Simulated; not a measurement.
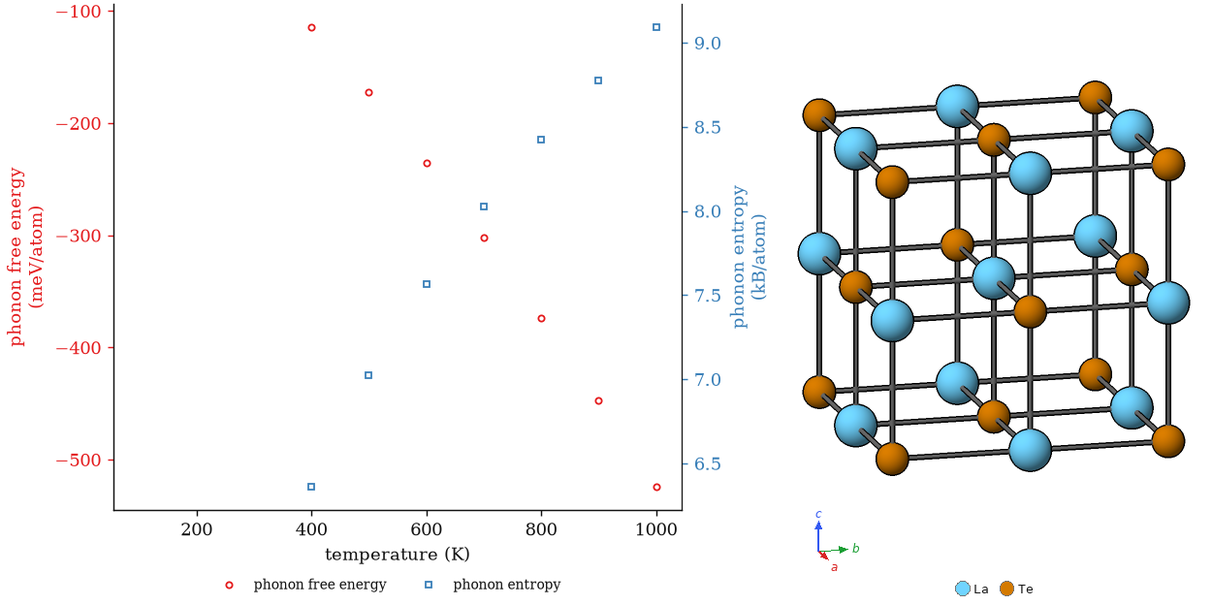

The figure shows the phonon free energy and phonon entropy against temperature for LaTe, space group Fm-3m (No. 225) (cell built by us, not taken from a database). The conventional cell is drawn beside the plot.

Starting cell:
```
CELL_PARAMETERS angstrom
0.00000 3.19525 3.19525
3.19525 0.00000 3.19525
3.19525 3.19525 0.00000
ATOMIC_POSITIONS crystal
La 0.50000 0.50000 0.50000
Te 0.00000 0.00000 0.00000
```

Method: plane-wave density functional theory, PAW datasets, Gaussian smearing 0.15 eV: harmonic lattice thermodynamics at fixed volume from displacements in the supercell given; kB is Boltzmann's constant. Level: PBEsol, no spin polarisation.

PAW set soft_2; wave cutoff 420 eV; symmetry use detected; k mesh of unit cell 10×10×10; supercell (2, 2, 2).

The points at temperature 100 K, 200 K and 300 K are left out of the plot. What values does the calculation give there?

```
temperature (K)  phonon free energy (meV/atom)  phonon entropy (kB/atom)
            100                             10                     2.463
            200                            -20                     4.336
            300                            -63                     5.511
```

Caveats: a metal or a gap under 0.1 eV, low and unstable modes depend on mesh and smearing.

Run time: a run of the PBEsol phonon calculation behind this took 94 s of wall time on 4 threads of Arm Neoverse V1, with a peak memory of 2.5 GiB. Launch command: `dft run input.yaml --threads 4 --pin off --max-ram 8192MiB --backend cpu --events-out ev --progress --plain --runs-dir out`. The host was shared with other jobs. The program was a development build.
